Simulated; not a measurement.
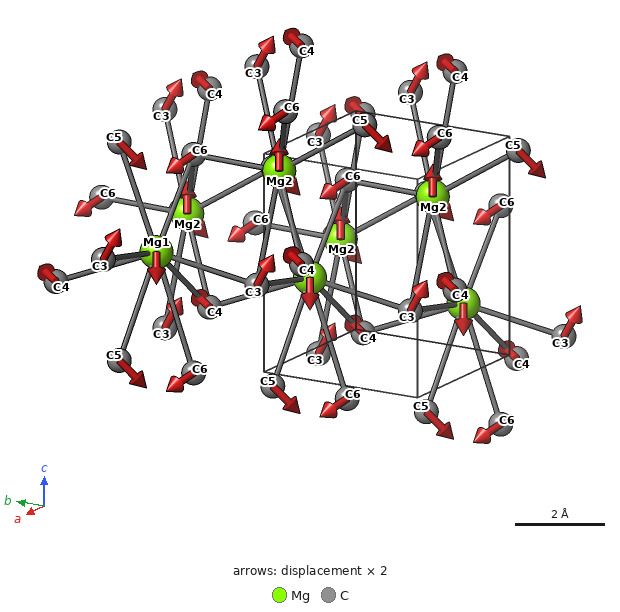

A relaxation of crystalline MgC2 (built on the random type) (coarse preliminary run). The starting structure is drawn; red arrows show the displacements (the part carried along by the change of the cell is left out), 2 times their true length.

The picture is a ball-and-stick view of the cell of the calculation, repeated 1 × 2 × 1 with one cell outlined, seen from a free direction.

Case: random cell with space group P-4m2 (No. 115).

Computed with DFT PBE, scalar-relativistic, plane waves, PAW.

Input file:
```yaml
crystal:
  lattice:
    - [4.0491441676, 0.0, 0.0]
    - [0.0, 4.0491441676, 0.0]
    - [0.0, 0.0, 5.1467008927]
  atoms:
    - { symbol: Mg, position: [0.5, 0.0, 0.3333333333] }
    - { symbol: Mg, position: [0.0, 0.5, 0.6666666667] }
    - { symbol: C, position: [0.2421429768, 0.5, 0.1908134251] }
    - { symbol: C, position: [0.7578570232, 0.5, 0.1908134251] }
    - { symbol: C, position: [0.5, 0.2421429768, 0.8091865749] }
    - { symbol: C, position: [0.5, 0.7578570232, 0.8091865749] }
basis:
  ecutwfc: 420
kpoints:
  mp_grid: { grid: [4, 4, 4] }
hamiltonian:
  xc: pbe
scf:
  occupations: { method: gaussian, width: 0.1 }
  lower_state_search: "off"
output:
  forces: true
  stress: true
  eigenvalues: true
relax:
  adjacent_minimum: "off"
  f_tol: 0.04
  max_steps: 70
  cell: { stress_tol: 0.4 }
```

Command:
```bash
dft run input.yaml --threads 1 --pin off --max-ram 2560MiB --backend cpu --events-out ev --progress --plain --runs-dir out
```

**What did the optimiser do to the structure, and how much energy did it gain?**

The largest moves relative to the cell, 0.46 Å, are those of C3, C4, C5 and C6. C5 goes along [0 −3 −2]. Largest moves by element: C 0.46 Å, Mg 0.39 Å. The volume changes by −6.3 %, with a = b 4.049 → 4.113 Å (+1.6 %), c 5.147 → 4.672 Å (−9.2 %). Near-neighbour distances that change, for instance: C3–C4 2.088 → 2.858 Å, C3–C4 (another image) 1.961 → 1.256 Å, Mg1–C5 2.870 → 2.419 Å, Mg1–C5 (another image) 2.638 → 2.419 Å. New bonds form: C3–C4 (1.96 → 1.26 Å), C5–C6 (1.96 → 1.26 Å). Bond angles that change, for instance: C3–Mg1–C4 144.3° → 180.0°, C3–Mg1–C5 126.8° → 102.3°, Mg1–C3–Mg2 83.0° → 98.5°. The space group (tolerance 0.01 Å) goes from P-4m2 (No. 115) to P4_2/mmc (No. 131). Over 9 accepted moves (11 points after the start) the energy falls by 1451 meV per atom. Largest force component: 1.8 eV/Å at the start, 0.0033 eV/Å at the end. The pressure goes from −18.71 to 0.01 GPa. The line search rejected the trial step at point 4 of the run, counted from 0. At 1 point the geometry stayed and the basis and grid were re-selected for the new cell (energy shift of 0.5 meV per atom at most each time). Cost: 38 s on 1 thread of Arm Neoverse V2, on a shared host, peak memory 0.35 GiB.
